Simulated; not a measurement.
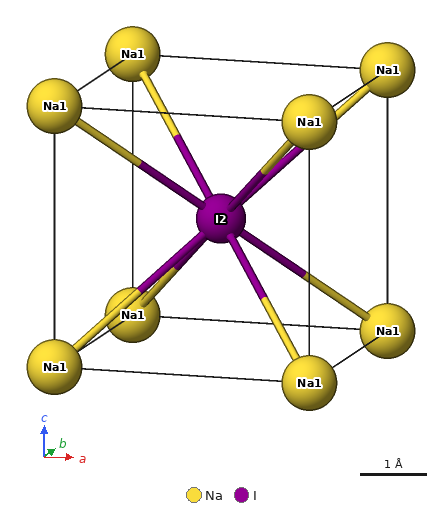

This is the input geometry for a relaxation of a crystal of NaI (built on the CsCl-221 type type). A ball-and-stick model of the cell of the calculation, seen slightly off an axis.

All numbers below come from an electronic-structure code, DFT, PBEsol, plane waves, PAW.

Input
```yaml
crystal:
  lattice:
    - [4.05525331, 0.0, 0.0]
    - [0.0, 4.05525331, 0.0]
    - [0.0, 0.0, 4.05525331]
  atoms:
    - { symbol: Na, position: [0.0, 0.0, 0.0] }
    - { symbol: I, position: [0.5, 0.5, 0.5] }
kpoints:
  mp_grid: { grid: [6, 6, 6] }
hamiltonian:
  xc: pbesol
scf:
  occupations: { method: fermi_dirac, width: 0.03 }
relax:
  f_tol: 0.01
  cell: {}
  max_steps: 120
```

Run as
```bash
dft run input.yaml --threads 2 --pin off --max-ram 2211MiB --backend cpu --events-out ev --progress --plain --runs-dir out
```

### What does the optimiser find from here?

After 3 accepted moves (4 points after the start) the energy has fallen by 8.7 meV per cell of the calculation. All forces vanish by symmetry, so only the cell relaxes. Pressure: −0.83 GPa at the start and 0.01 GPa at the end. The SCF was repeated once at an unchanged geometry on a basis and grid sized afresh for the cell, which shifted the energy by 0.3 meV per cell of the calculation at most. No atom moves by more than 0.005 Å relative to the cell. The drawn cell changes as follows: a = b = c 4.055 → 3.988 Å (−1.6 %); the volume changes by −4.9 %. Among the contacts that change: Na1–I2 3.512 → 3.454 Å. The space group stays Pm-3m (No. 221). The run took 3.2 s on 2 threads of Arm Neoverse V2 (shared host), peak memory 0.32 GiB.

Step by step:

```csv
step,"E − E(0), meV/atom","pressure, GPa","volume, Å³/atom",note
0,0.00,-0.83,33.344,
1,-2.93,-0.51,32.657,
2,-4.51,0.06,31.631,
3,-4.52,0.00,31.722,
4,-4.37,0.01,31.722,"same geometry, new basis"
```

Final geometry:

```
CELL_PARAMETERS angstrom
3.98840 0.00000 0.00000
0.00000 3.98840 0.00000
0.00000 0.00000 3.98840
ATOMIC_POSITIONS crystal
Na 0.00000 0.00000 0.00000
I 0.50000 0.50000 0.50000
```

After the run, drawn alike:

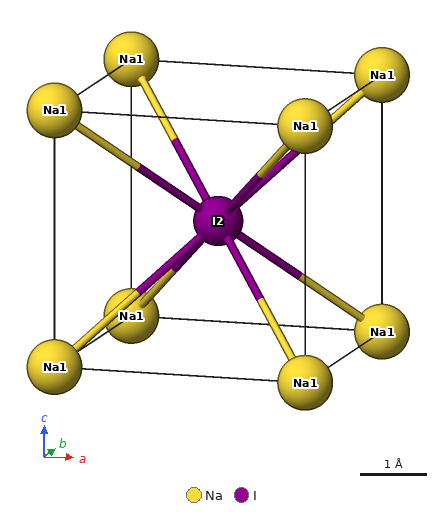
